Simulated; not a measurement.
Structure (in its standard cell), the input geometry of an electronic-structure calculation (not necessarily at equilibrium); the starting structure was generated, so it need not be a known form of this composition:

```cif
data_structure
_symmetry_space_group_name_H-M 'P 1'
_symmetry_Int_Tables_number 1
_cell_length_a 7.6937
_cell_length_b 7.6937
_cell_length_c 7.6937
_cell_angle_alpha 90.000
_cell_angle_beta 90.000
_cell_angle_gamma 90.000
_cell_volume 455.41
loop_
_atom_site_label
_atom_site_type_symbol
_atom_site_fract_x
_atom_site_fract_y
_atom_site_fract_z
_atom_site_occupancy
Sr1 Sr 0.00000 0.00000 0.00000 1
Sr2 Sr 0.50000 0.50000 0.50000 1
Sr3 Sr 0.25000 0.00000 0.50000 1
Sr4 Sr 0.75000 0.00000 0.50000 1
Sr5 Sr 0.50000 0.25000 0.00000 1
Sr6 Sr 0.50000 0.75000 0.00000 1
Sr7 Sr 0.00000 0.50000 0.25000 1
Sr8 Sr 0.00000 0.50000 0.75000 1
```

### What does the kinematic electron diffraction pattern along [210] look like at 100 kV (B = 0.8 Å²)?

The spots form a rectangular net whose two shortest vectors correspond to d = 7.69 Å and 3.44 Å, 90.0° apart. They are 0 0 1 (itself extinct) and 1 -2 0. The pattern has symmetry 2mm. A glide plane extinguishes reflections such as 1 -2 -2, 1 -2 2; a screw axis and a glide plane both extinguish reflections such as 0 0 1, 0 0 3, 0 0 5; reflections such as 1 -2 6, 3 -6 -2 are allowed by the space group but vanish because the atoms sit on special positions; reflections such as 2 -4 -2, 2 -4 2 are allowed by the space group alone, but for these atoms absent or too weak to see.

Strongest reflections with d > 1.29 Å, one of each family (|F|² from tabulated Gaussian fits of the electron scattering factors, times a small damping for the curvature of the Ewald sphere):

| hkl | d (Å) | I (strongest = 100) |
| --- | --- | --- |
| 0 0 4 | 1.923 | 100 |
| 0 0 2 | 3.847 | 96 |
| 1 -2 0 | 3.441 | 79 |
| 1 -2 1 | 3.141 | 67 |
| 1 -2 3 | 2.056 | 29 |
| 2 -4 0 | 1.720 | 19 |

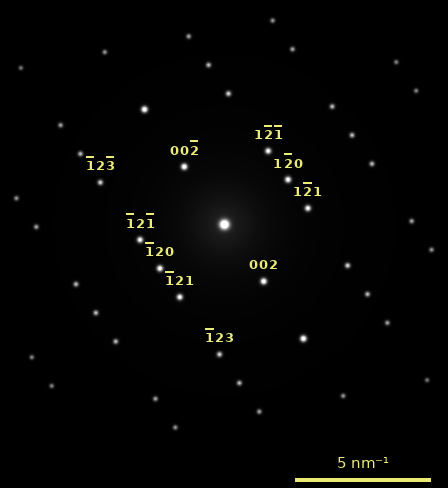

Calculated pattern, seen from the source side with [210] pointing towards the source.

Cost: the run behind this (8 atoms in its input) took 30 s of wall time on 2 threads (processor not recorded). The program was a development build.
